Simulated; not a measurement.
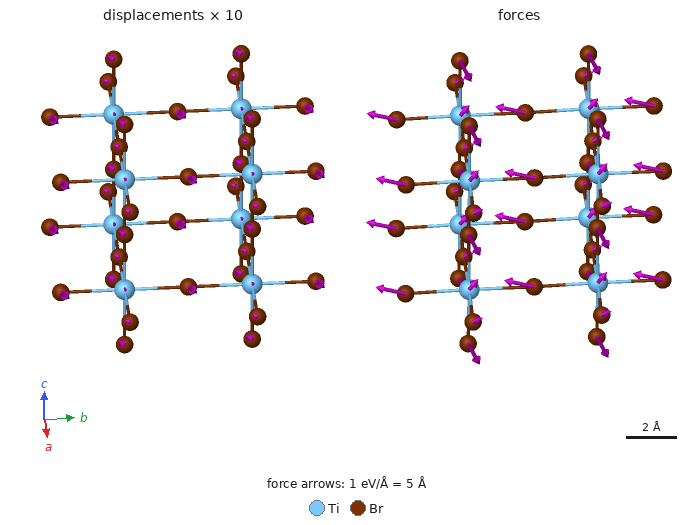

Left: crystalline TiBr$_{3}$ (built on the ReO3 type), with purple arrows for the displacements applied to it (without the part that the change of the cell carries along). Right: the displaced structure with the computed forces. Besides, the cell is strained by +1.8 % along [2 −3 0], −0.7 % roughly along [3 2 2], −1.3 % along [1 1 −2] (volume −0.2 %). Style: ball-and-stick. Shown: the cell of the calculation, from a free direction.

All numbers below come from DFT PBE, scalar-relativistic, plane waves, PAW. Settings: plane-wave cutoff 420 eV; k-point mesh 6 × 6 × 6; occupations gaussian; smearing width 0.05 eV; collinear spin.

Where do the forces point?

Answer. Atoms are displaced by up to 0.06 Å (root mean square over those that move 0.04 Å) relative to the cell: Ti 0.01 Å roughly along [1 2 1]. No relaxation follows. The energy rises by 4.5 meV per atom. The pressure goes from 0.0 to 0.1 GPa. The principal stresses (compression positive) are 0.7 GPa roughly along [−1 −1 3], 0.3 GPa along [3 2 1], −0.6 GPa along [2 −3 0]. The largest force is 0.26 eV/Å, on a Br atom. The forces mostly point back along the displacements (cosine −0.72). The absolute magnetisation stays at 1.12 μB per cell. Near-neighbour distances before and after: Br–Ti 2.572 → 2.523 to 2.625 Å. The space group (tolerance 0.01 Å) goes from Pm-3m (No. 221) to P1 (No. 1).

Cost: of two timed runs behind this (PBE single point; inputs of 4 atoms), the shorter needed 6.4 s of wall time and the longer 65 s, on 2 threads of Arm Neoverse V2. Launch command: `dft run input.yaml --threads 2 --pin off --max-ram 2662MiB --backend cpu --events-out ev --progress --plain --runs-dir out`. The hosts were shared with other jobs. The program was a development build.
